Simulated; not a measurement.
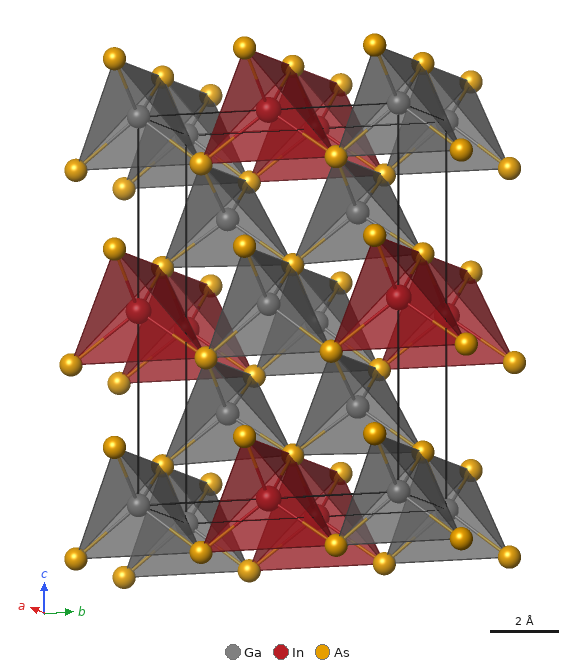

We look at a polyhedral model of the crystal from a general direction. Thin lines show the conventional unit cell, with boundary atoms drawn in all their periodic places. Some atoms of the next cells are drawn as well.

InGa₃As₄, space group Amm2 (No. 38), a = 4.09 Å, b = 8.18 Å, c = 11.57 Å, α = 90.00°, β = 90.00°, γ = 90.00°.

Electronic-structure method: unnamed code, difference of finished runs, DFT, HSE06, plane waves, PAW. Parameters: a plane-wave cutoff of 420 eV.

### Does it come out as a metal, or with a gap?

A semiconductor at this level, with a gap of 0.81 eV.

Source of the structure: a structure type filled with these elements by a generator (whether the compound takes this form wasn't checked). Earlier steps of the study may have refined or changed the cell and positions. A calculation with the program used it as input.
